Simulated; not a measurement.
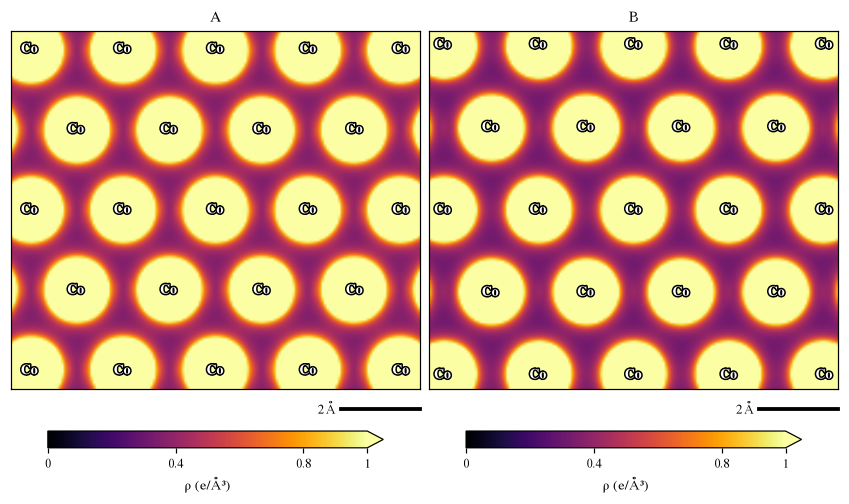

Co. The valence pseudo-density of two cells that differ in size, on the (101) plane of each (indices in the axes of the calculation cell), at one length scale and on one colour scale; one has 9.2 and the other 10.0 Å³ an atom.

The calculation used an electronic-structure code, DFT, LDA (PW92), plane waves (420 eV) with PAW, scalar-relativistic.

> Which panel shows the smaller cell, and what does the compression change?

Panel A is the smaller cell, by 8 % in volume. From the larger cell to the smaller, the shortest Co–Co contact goes from 2.42 to 2.35 Å, and the density at its midpoint from 0.39 to 0.44 e/Å³; the pressure goes from 2.2 to 26 GPa; the largest moment (Co) goes from 1.6 to 1.3 μB.

Of two timed runs behind this (inputs of 2 atoms), the shorter took 12 s of wall time and the longer 16 s, on 2 threads of Arm Neoverse V2. The hosts were shared with other jobs. The program was a development build.
